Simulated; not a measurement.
Consider LaTe.

Input

```
crystal:
  lattice:
    - [6.3932916043, 6.3932916043, 6.3932916043]
    - [-6.3932916043, 6.3932916043, -6.3932916043]
    - [-6.3932916043, -6.3932916043, 6.3932916043]
  atoms:
    - { symbol: La, position: [0.5, 0.0, 0.0] }
    - { symbol: La, position: [0.5, 0.75, 0.25] }
    - { symbol: La, position: [0.75, 0.75, 0.0] }
    - { symbol: La, position: [0.5, 0.5, 0.5] }
    - { symbol: La, position: [0.75, 0.5, 0.25] }
    - { symbol: La, position: [0.0, 0.5, 0.0] }
    - { symbol: La, position: [0.5, 0.25, 0.75] }
    - { symbol: La, position: [0.75, 0.25, 0.5] }
    - { symbol: La, position: [0.0, 0.25, 0.25] }
    - { symbol: La, position: [0.25, 0.25, 0.0] }
    - { symbol: La, position: [0.75, 0.0, 0.75] }
    - { symbol: La, position: [0.0, 0.0, 0.5] }
    - { symbol: La, position: [0.25, 0.0, 0.25] }
    - { symbol: La, position: [0.0, 0.75, 0.75] }
    - { symbol: La, position: [0.25, 0.75, 0.5] }
    - { symbol: La, position: [0.25, 0.5, 0.75] }
    - { symbol: Te, position: [0.5, 0.25, 0.25] }
    - { symbol: Te, position: [0.5, 0.0, 0.5] }
    - { symbol: Te, position: [0.75, 0.0, 0.25] }
    - { symbol: Te, position: [0.5, 0.75, 0.75] }
    - { symbol: Te, position: [0.75, 0.75, 0.5] }
    - { symbol: Te, position: [0.0, 0.75, 0.25] }
    - { symbol: Te, position: [0.5, 0.5, 0.0] }
    - { symbol: Te, position: [0.75, 0.5, 0.75] }
    - { symbol: Te, position: [0.0, 0.5, 0.5] }
    - { symbol: Te, position: [0.25, 0.5, 0.25] }
    - { symbol: Te, position: [0.75, 0.25, 0.0] }
    - { symbol: Te, position: [0.0, 0.25, 0.75] }
    - { symbol: Te, position: [0.25, 0.25, 0.5] }
    - { symbol: Te, position: [0.0, 0.0, 0.0] }
    - { symbol: Te, position: [0.25, 0.0, 0.75] }
    - { symbol: Te, position: [0.25, 0.75, 0.0] }
basis:
  ecutwfc: 420
  xc_grid: 2
kpoints:
  mp_grid: { grid: [3, 3, 3], shift: [0.0, 0.0, 0.0] }
hamiltonian:
  xc: pbesol
scf:
  occupations: { method: gaussian, width: 0.05 }
output:
  forces: true
  stress: true
  eigenvalues: true
  write_density: true
  write_potential: true
  elf: true
  volumetric_format: npy
```

Launched as:

```sh
dft run input.yaml --threads 8 --pin off --max-ram 14336MiB --backend cpu --events-out ev --progress --plain --runs-dir out
```

Space group Fm-3m; a generated structure, not necessarily the stable one; built by placing these elements on a known structure type.

Theory: DFT PBEsol, scalar-relativistic, plane waves, PAW.

> What will maps of the valence pseudo-density and electron localisation function show?

La–Te (3.20 Å): the density is about 0.21 e/Å³ at the midpoint; the ELF peaks at about 0.65 in the valence shell of Te, 1.2 Å from its nucleus, and drops to about 0.15 between the two atoms.

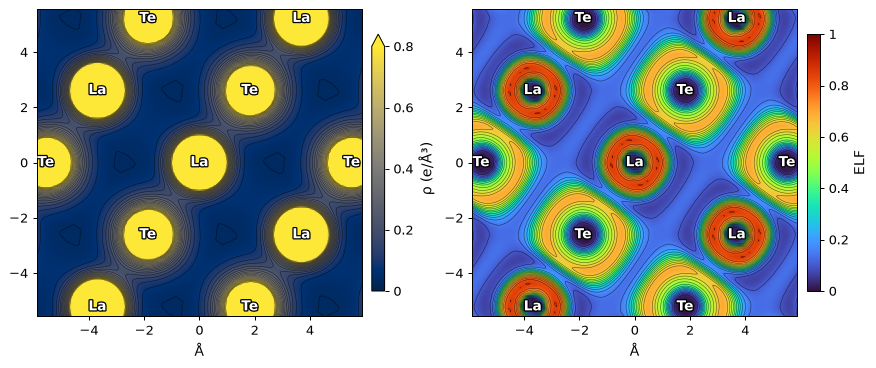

Computed valence pseudo-density and electron localisation function on the (100) plane of the calculation cell, in this order. 

Time and hardware: the PBEsol single point behind this (32 atoms in its input) took 10 s (wall time) on 8 threads of Intel Xeon 6975P-C (Granite Rapids), with a peak memory of 5.3 GiB. The host was shared, so the time is rough. The program was a development build.
